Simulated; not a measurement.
Bi2Te3: several calculations on one system

**1. Relaxation**

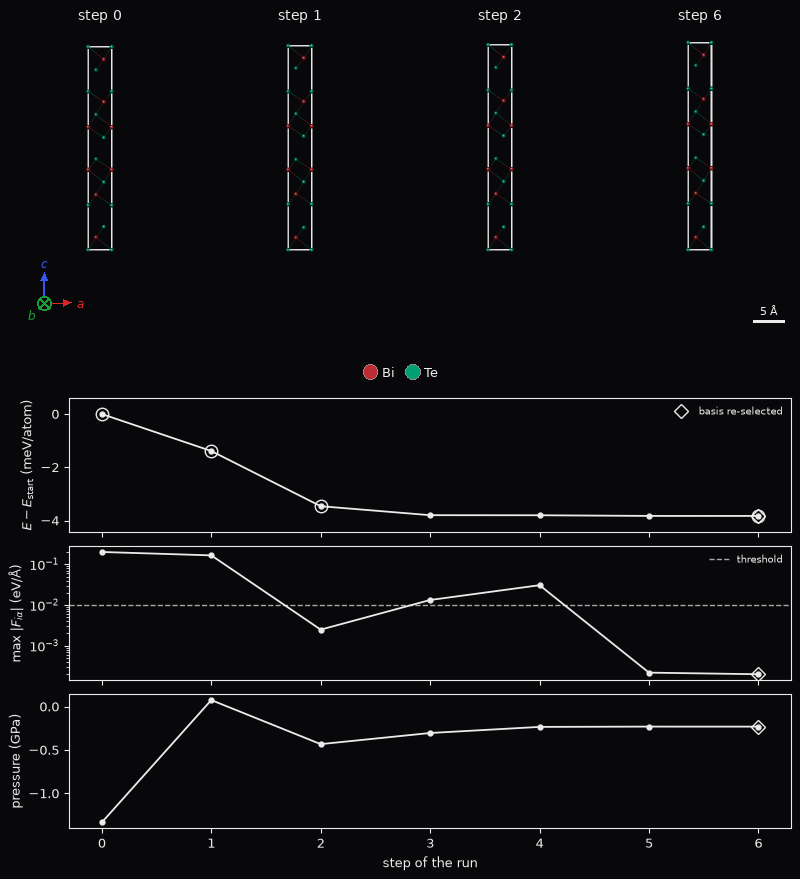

Frames of a relaxation of solid Bi$_{2}$Te$_{3}$ (built on the Bi2Te3 type), marked on the history of the run. A ball-and-stick model of the conventional cell (3 times the calculation's cell), seen along the b axis. Lengths and directions refer to the drawn axes.

Case: volume × 1.070.

These are results of an electronic-structure code, DFT PBE, scalar-relativistic, plane waves, PAW, not measurements.

Input file:
```yaml
crystal:
  lattice:
    - [2.2465332298, 1.297036565, 11.1755964731]
    - [-2.2465332298, 1.297036565, 11.1755964731]
    - [0.0, -2.5940731299, 11.1755964731]
  atoms:
    - { symbol: Bi, position: [0.395358193, 0.395358193, 0.395358193] }
    - { symbol: Bi, position: [0.604641807, 0.604641807, 0.604641807] }
    - { symbol: Te, position: [0.0, 0.0, 0.0] }
    - { symbol: Te, position: [0.2196084304, 0.2196084304, 0.2196084304] }
    - { symbol: Te, position: [0.7803915696, 0.7803915696, 0.7803915696] }
basis:
  ecutwfc: 420
  ecutrho_ratio: 4
kpoints:
  mp_grid: { grid: [8, 8, 8] }
hamiltonian:
  xc: pbe
scf:
  occupations: { method: gaussian, width: 0.05 }
output:
  forces: true
  stress: true
  eigenvalues: true
relax:
  f_tol: 0.01
  max_steps: 40
  cell: { stress_tol: 0.1, fix: [volume] }
```

Command:
```bash
dft run input.yaml --threads 4 --pin off --max-ram 7168MiB --backend cpu --events-out ev --progress --plain --runs-dir out
```

> What happens along the run?

After 5 accepted moves (6 points after the start) the energy has fallen by 3.8 meV per atom. Largest force component: 0.2 eV/Å at the start, 0.0002 eV/Å at the end. Pressure: −1.33 GPa at the start and −0.23 GPa at the end. The SCF was repeated once at an unchanged geometry on a basis and grid sized afresh for the cell, which shifted the energy by less than 0.05 meV per atom at most. The largest moves relative to the cell, 0.11 Å, are those of Te4 and Te5. Te5 goes along −c. Largest moves by element: Te 0.11 Å, Bi 0.06 Å. The drawn cell changes at constant volume: a = b 4.493 → 4.447 Å (−1.0 %), c 33.527 → 34.227 Å (+2.1 %). Near-neighbour distances that change, for instance: Bi1–Te3 3.325 → 3.293 Å, Bi1–Te5 3.120 → 3.088 Å. The space group stays R-3m (No. 166). The run took 61 s on 4 threads of Arm Neoverse V2, on a shared host, peak memory 0.83 GiB. From step 0 to 1: Te atoms move most (0.14 Å), energy −1.4 meV per atom. From step 1 to 2: Te atoms move most (0.05 Å), energy −2.1 meV per atom. From step 2 to 6: Te atoms move most (0.02 Å), energy −0.4 meV per atom.

```csv
step,"E − E(0), meV/atom","largest force component, eV/Å","pressure, GPa",note
0,0.00,0.2013,-1.33,
1,-1.39,0.1661,0.08,
2,-3.46,0.0025,-0.43,
3,-3.80,0.0133,-0.30,
4,-3.80,0.0307,-0.23,
5,-3.83,0.0002,-0.23,
6,-3.83,0.0002,-0.23,"same geometry, new basis"
```

**2. Relaxation**

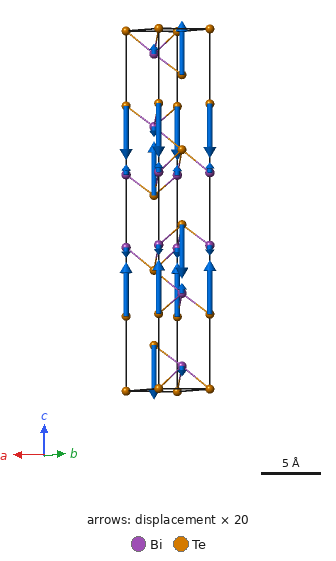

A relaxation of a crystal of Bi2Te3 (built on the Bi2Te3 type). The starting structure is drawn; blue arrows show the displacements (the part carried along by the change of the cell is left out), 20 times their true length.

The picture is a ball-and-stick view of the conventional cell (3 times the calculation's cell), seen from a free direction. Lengths and directions refer to the drawn axes.

Method: DFT PBE, scalar-relativistic, plane waves, PAW. Settings: plane-wave cutoff 420 eV; k-point mesh 8 × 8 × 8; occupations gaussian; smearing width 0.05 eV; no spin polarisation; cell and atoms relaxed; force threshold 0.01 eV/Å; at most 60 steps.

Atoms of which element are displaced furthest, and by how much?

Tellurium: up to 0.23 Å, against 0.04 Å for bismuth.

What did the optimiser do to the structure, and how much energy did it gain?

The largest moves relative to the cell, 0.23 Å, are those of Te atoms. By element the largest moves are Te 0.23 Å, Bi 0.04 Å. The volume changes by +6.8 %, with a = b 4.398 → 4.450 Å (+1.2 %), c 30.627 → 31.948 Å (+4.3 %). Near-neighbour distances that change, for instance: Te–Te 3.586 → 4.029 Å, Bi–Te 3.239 → 3.289 Å, Bi–Te 3.129 → 3.091 Å. Bond angles that change, for instance: Te–Bi–Te 89.3° → 92.1°, Bi–Te–Bi 89.3° → 92.1°, Te–Bi–Te 177.4° → 175.2°. The space group stays R-3m (No. 166). Over 6 accepted moves (7 points after the start) the energy falls by 19.1 meV per atom. The largest force component goes from 0.51 to 0.004 eV/Å. The pressure goes from 0.76 to −0.01 GPa. At 1 point the geometry stayed and the basis and grid were re-selected for the new cell (energy shift of 0.4 meV per atom at most each time).

**3. A change**

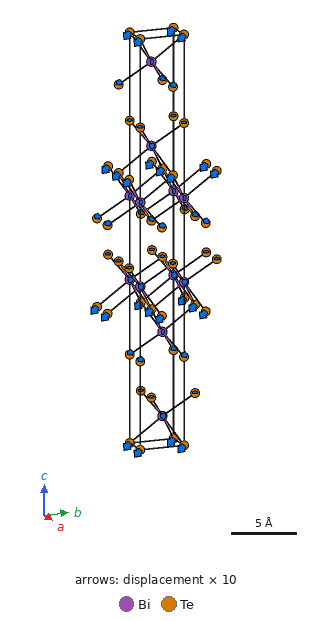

A crystal of Bi$_{2}$Te$_{3}$ (built on the Bi2Te3 type). The blue arrows show how the atoms are displaced (without the part that the change of the cell carries along), magnified 10 times. Besides, the cell is strained by +2.3 % along [1 1 1], +0.3 % along [1 2 0], none along the third axis (volume +2.5 %). Style: ball-and-stick. Shown: the conventional cell (3 times the calculation's cell), slightly off an axis. Lengths and directions refer to the drawn axes.

The calculation used DFT PBE, scalar-relativistic, plane waves, PAW. (plane-wave cutoff 420 eV; k-point mesh 8 × 8 × 8; occupations gaussian; smearing width 0.05 eV; no spin polarisation)

How are the atoms displaced, and what does the calculation give?

Atoms are displaced by up to 0.08 Å (root mean square over those that move 0.05 Å) relative to the cell. No relaxation follows. Among the bonded contacts that change: Bi–Te 3.289 → 3.240 to 3.425 Å, Bi–Te 3.091 → 3.059 to 3.164 Å. The space group (tolerance 0.01 Å) goes from R-3m (No. 166) to P1 (No. 1). It costs 8.0 meV per atom. The pressure goes from 0.0 to −0.9 GPa. The principal stresses (compression positive) are −0.4 GPa in a general direction near [2 1 0], −0.9 GPa roughly along b, −1.5 GPa along [3 −1 1]. The largest force is 0.4 eV/Å, on a Te atom. The forces point partly back along the displacements (cosine −0.70).
